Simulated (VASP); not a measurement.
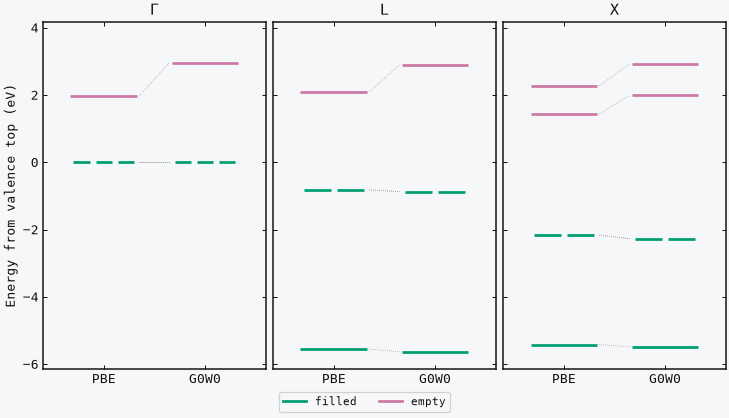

Levels at Γ, L and X in PBE and in G0W0, each set counted from its own valence top.

System: zincblende AlAs, space group F-43m, 2 atoms in the primitive cell, relaxed with r2SCAN; cubic a = 5.678 Å. Starting point: PBE, VASP PAW GW set, no spin polarisation, no spin-orbit coupling, 4×4×4 k mesh, 400 eV cutoff, Gaussian smearing of 0.01 eV (VASP). Many-body step: G0W0 with empty bands 136, screening cutoff 120 eV and frequency points 64.

What does G0W0 do to the gap?

Over the k points that were corrected, the smallest gap goes from 1.42 eV in PBE (Γ to X) to 1.99 eV in G0W0 (Γ to X), a change of +0.57 eV (+40 %).

What are the quasiparticle weights at the band edges?

The quasiparticle weight (renormalisation factor) lies between 0.74 and 0.78 for the top filled and first empty levels.

Is the correction a rigid shift of the empty levels?

Counted from the valence top, the lowest empty level moves by +0.99 eV at Γ, +0.81 eV at L and +0.57 eV at X; over the 8 points that were corrected the shifts run from +0.57 to +0.99 eV: a spread of 0.42 eV on a mean of 0.73 eV, so one scissor shift doesn't describe this level. The top filled level also moves against the valence top, by −0.11 eV at X.

| k point | PBE direct gap (eV) | G0W0 direct gap (eV) |
| --- | --- | --- |
| Γ | 1.97 | 2.96 |
| L | 2.91 | 3.77 |
| X | 3.59 | 4.26 |

The k mesh is coarse (spacing up to 0.48 Å⁻¹), so the values aren't converged. Spin-orbit coupling is left out, which matters for As. Bands, cutoffs and mesh are finite, so these values aren't at the basis limit.
